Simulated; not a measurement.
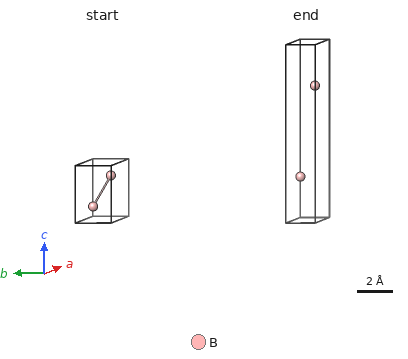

The structure of crystalline B (a generated structure, set up in P6_3/mmc) before (left) and after (right) a relaxation, at one scale.

The picture is a ball-and-stick view of the cell of the calculation, seen from a free direction.

Phase: hcp.

The calculation used DFT, BLYP, plane waves (420 eV) with PAW, scalar-relativistic.

Input
```yaml
crystal:
  lattice:
    - [2.1005919712, 0.0, 0.0]
    - [-1.0502959856, 1.81916601, 0.0]
    - [0.0, 0.0, 3.4302666889]
  atoms:
    - { symbol: B, position: [0.3333333333, 0.6666666667, 0.25] }
    - { symbol: B, position: [0.6666666667, 0.3333333333, 0.75] }
hamiltonian:
  xc: blyp
  pseudopotentials:
    kind: paw
    paw:
      B: "pseudopotentials/B.paw"
basis:
  ecutwfc: 420
  fft_grid_basis: typed
kpoints:
  mp_grid: { grid: [17, 17, 9], shift: [0, 0, 0] }
magnetization:
  spin_polarized: false
scf:
  occupations: { method: fermi_dirac, width: 0.1 }
relax:
  max_steps: 60
  f_tol: 0.01
  cell: {}
```

Q: Summarise the run.

A: The relaxation stopped without meeting its thresholds, so the last structure isn't shown to be converged. Over 53 accepted moves (59 points after the start) the energy falls by 1248 meV per atom. All forces vanish by symmetry, so only the cell relaxes. Pressure: −10.53 GPa at the start and 0.05 GPa at the end. The line search rejected the trial step at point 29 of the run, counted from 0. At 5 points the geometry stayed and the basis and grid were re-selected for the new cell (energy shift of 210 meV per atom at most each time). No atom moves by more than 0.005 Å relative to the cell. Cell: a = b 2.101 → 1.717 Å (−18.3 %), c 3.430 → 10.654 Å (+210.6 %). Volume +107.5 %. Some distances before and after: B1–B2 2.101 → 5.419 Å, B1–B1 2.101 → 1.717 Å. The space group stays P6_3/mmc (No. 194).

Cost: the BLYP relaxation behind this (2 atoms in its input) lasted 34 s of wall time on 2 threads of Arm Neoverse V2. The host was shared, and the program was a development build.
